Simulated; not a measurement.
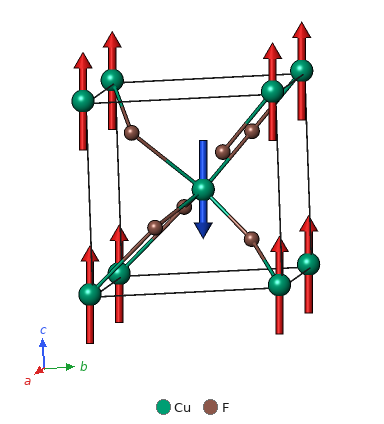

The image is a ball-and-stick drawing of a crystal, viewed slightly off an axis. The simulation cell is drawn as a box. Arrows are the site magnetic moments above 0.25 μB (those induced on non-metal atoms are left out); longer means larger, and red and blue are up and down (without spin-orbit coupling the axis itself is arbitrary).

This is the lowest state found for CuF2. Electronic-structure method: DFT, PAW plane waves, r2SCAN. Parameters: plane-wave cutoff 500 eV, k-grid 5×4×4, Fermi-Dirac smearing of 0.084 eV, collinear spins.

**Which kind of magnetic order is this?**

Antiferromagnetic (within this cell). Site moments: 1 Cu +0.7 μB and 1 Cu −0.7 μB. The net spin moment of the whole cell is 0.0 μB.

Where the cell comes from: a known structure type with the cell strained and the atoms shaken on purpose. No relaxation was applied. The program was used for an electronic-structure calculation on it.

At this level of theory the cell isn't at rest (compressed, at 7 GPa and force components up to 4.2 eV/Å), so its distances can differ from those at equilibrium, the more so the softer the solid, and its magnetic state may change on relaxation.

Cost: the run behind this (6 atoms in its input) took 2.9 min of wall time on one thread (processor not recorded). The program was a development build.
